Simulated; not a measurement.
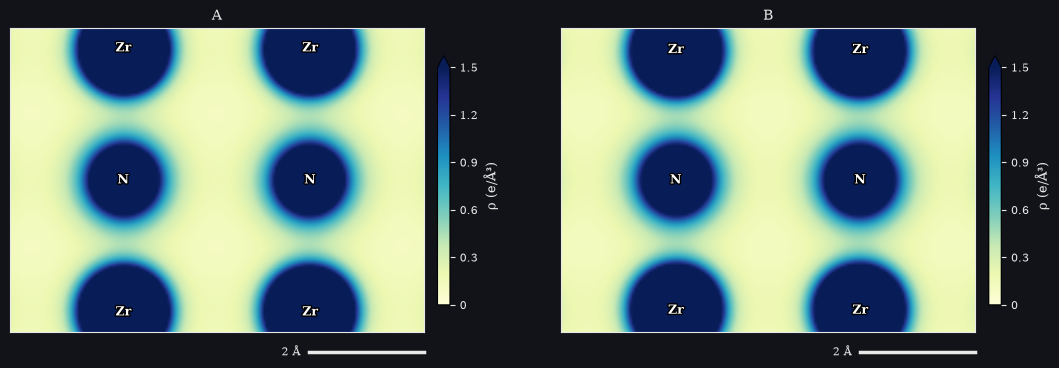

ZrN. The valence charge density (pseudo) of two cells that differ in size, on the (11̄0) plane of each (indices in the axes of the calculation cell), at one length scale and on one colour scale; one has 11.8 and the other 12.3 Å³ an atom.

These are results of DFT PBEsol, scalar-relativistic, plane waves, PAW, not measurements.

In a PAW calculation such maps are meaningful between the atoms, not at the nuclei.

The larger cell:

```xyz
2
Lattice="0.0000 2.3058 2.3058 2.3058 0.0000 2.3058 2.3058 2.3058 0.0000" Properties=species:S:1:pos:R:3 pbc="T T T"
Zr    2.3058    2.3058    2.3058
N     0.0000    0.0000    0.0000
```

The smaller cell: a = 3.219 Å, b = 3.219 Å, c = 3.219 Å, α = 60.00°, β = 60.00°, γ = 60.00°.

Question: Which is the denser cell? Describe the effect of the change.

Answer: Panel B is the smaller cell, by 4 % in volume. From the larger cell to the smaller, Zr–N goes from 2.31 to 2.28 Å, and the density at its midpoint from 0.44 to 0.47 e/Å³; the pressure goes from −10 to 0.0 GPa.

Cost: of two timed runs behind this (PBEsol single point; inputs of 2 atoms), the shorter needed 1.4 s of wall time and the longer 3.4 s, on 4 threads (processor not recorded). Launch command: `dft run input.yaml --threads 4 --pin off --max-ram 4096MiB --backend cpu --events-out ev --progress --plain --runs-dir out`. The program was a development build.
